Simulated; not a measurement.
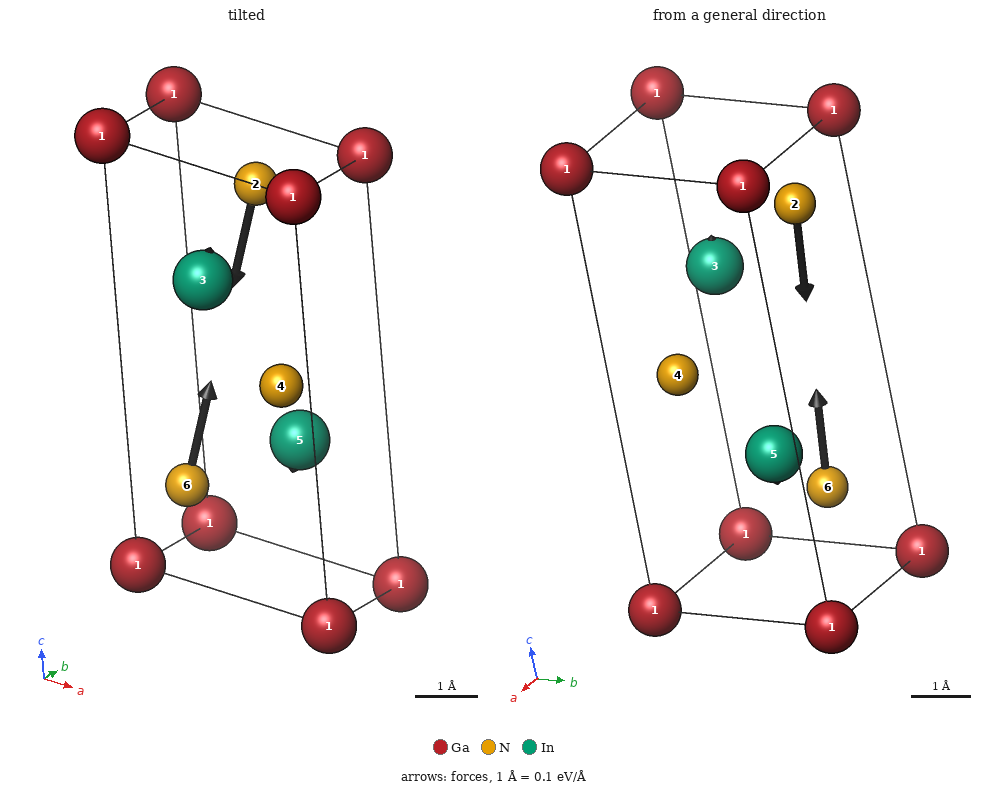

Crystal structure, spheres-only style, seen slightly off an axis and from a general direction. The cell (the run's own, in a reduced setting) is outlined; an atom on or near a face, edge or corner is repeated at each equivalent position. The arrows are the computed forces on the atoms.

System: In$_{2}$GaN$_{3}$. Run with DFT, HSE06, plane waves, PAW and these settings: a 420 eV plane-wave basis, k-points about 0.44 Å⁻¹ apart, Fermi-Dirac smearing of 0.02 eV, no spin polarisation.

Question: Is this an equilibrium geometry?

Answer: No. The atoms still feel forces of up to about 0.15 eV/Å, above a usual threshold of 0.01 to 0.03 eV/Å.

Question: Which atom has the biggest force on it?

Answer: N2 and N6, about 0.15 eV/Å.

The structure was taken from a structure type filled with these elements by a generator (whether the compound takes this form wasn't checked). Earlier steps of the study may have refined or changed the cell and positions. It was run through an electronic-structure code as a DFT input.

Run time: the HSE06 single point behind this (6 atoms in its input) needed 3.4 min (wall time) on 4 threads of Arm Neoverse V2, with a peak memory of 4.2 GiB. Command: `dft run input.yaml --threads 4 --pin off --max-ram 6451MiB --backend cpu --events-out ev --progress --plain --runs-dir out`. The host was shared, and the program was a development build.
